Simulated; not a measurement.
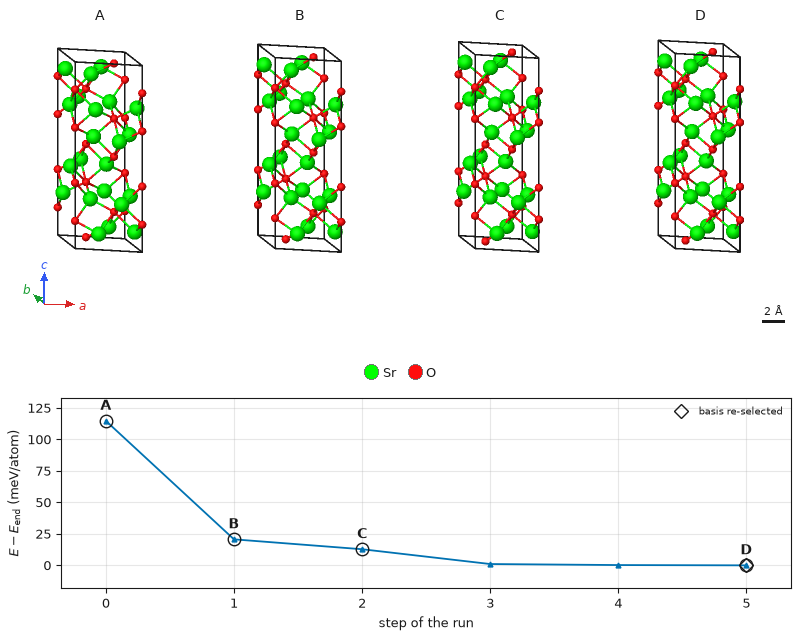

Frames of a relaxation of solid Sr3O2 (built on the corundum_167 type) (coarse preliminary run), marked on the history of the run. A ball-and-stick model of the conventional cell (3 times the calculation's cell), seen slightly off an axis. Lengths and directions refer to the drawn axes.

Case: anti-corundum type (R-3c, No. 167).

Theory: DFT PBE, scalar-relativistic, plane waves, PAW.

The input:
```yaml
crystal:
  lattice:
    - [3.315433233, 1.9141662695, 6.0345863647]
    - [-3.315433233, 1.9141662695, 6.0345863647]
    - [0.0, -3.8283325392, 6.0345863647]
  atoms:
    - { symbol: Sr, position: [0.05625, 0.44375, 0.75] }
    - { symbol: Sr, position: [0.75, 0.05625, 0.44375] }
    - { symbol: Sr, position: [0.44375, 0.75, 0.05625] }
    - { symbol: Sr, position: [0.94375, 0.55625, 0.25] }
    - { symbol: Sr, position: [0.25, 0.94375, 0.55625] }
    - { symbol: Sr, position: [0.55625, 0.25, 0.94375] }
    - { symbol: O, position: [0.85218, 0.85218, 0.85218] }
    - { symbol: O, position: [0.64782, 0.64782, 0.64782] }
    - { symbol: O, position: [0.14782, 0.14782, 0.14782] }
    - { symbol: O, position: [0.35218, 0.35218, 0.35218] }
basis:
  ecutwfc: 420
kpoints:
  mp_grid: { grid: [3, 3, 3] }
hamiltonian:
  xc: pbe
scf:
  occupations: { method: gaussian, width: 0.1 }
  lower_state_search: "off"
output:
  forces: true
  stress: true
  eigenvalues: true
relax:
  adjacent_minimum: "off"
  f_tol: 0.04
  max_steps: 70
  cell: { stress_tol: 0.4 }
```

Run as
```bash
dft run input.yaml --threads 1 --pin off --max-ram 2560MiB --backend cpu --events-out ev --progress --plain --runs-dir out
```

Describe the path.

Answer. The largest moves relative to the cell, 0.32 Å, are those of O7, O8, O9 and O10. O7 goes along −c. By element the largest moves are O 0.32 Å, Sr 0.09 Å. The volume changes by −2.2 %, with a = b 6.631 → 6.413 Å (−3.3 %), c 18.104 → 18.925 Å (+4.5 %). Among the contacts that change: Sr1–O7 2.747 → 2.611 Å, Sr1–O10 2.584 → 2.670 Å, Sr1–Sr2 3.517 → 3.551 Å. Among the angles between lasting bonds that change: Sr1–O9–Sr5 164.2° → 176.5°, Sr1–O9–Sr2 101.2° → 90.1°, O7–Sr4–O8 120.4° → 128.7°. The space group stays R-3c (No. 167). Over 4 accepted moves (5 points after the start) the energy falls by 115 meV per atom. The largest force component goes from 1 to 0.007 eV/Å. Pressure: −0.45 GPa at the start and 0.07 GPa at the end. The SCF was repeated once at an unchanged geometry on a basis and grid sized afresh for the cell, which shifted the energy by 0.2 meV per atom at most. The run took 45 s on 1 thread of Intel(R) Xeon(R) Platinum 8259CL CPU @ 2.50GHz (Skylake/Cascade Lake) (shared host), peak memory 0.52 GiB. Energy changes below include the shifts from bases selected anew. From step 0 to 1: O atoms move most (0.20 Å), volume −0.8 %, energy −94.1 meV per atom. From step 1 to 2: O atoms move most (0.18 Å), volume −5.6 %, energy −7.9 meV per atom. From step 2 to 5: O atoms move most (0.07 Å), volume +4.4 %, energy −12.8 meV per atom.

```tsv
step	E − E(0), meV/atom	largest force component, eV/Å	pressure, GPa	volume, Å³/atom	note
0	0.00	1.0458	-0.45	22.978	
1	-94.11	0.3401	-0.68	22.801	
2	-101.96	0.3844	2.89	21.528	
3	-113.72	0.0340	-0.35	22.631	
4	-114.53	0.0061	0.07	22.471	
5	-114.77	0.0070	0.07	22.471	same geometry, new basis
```
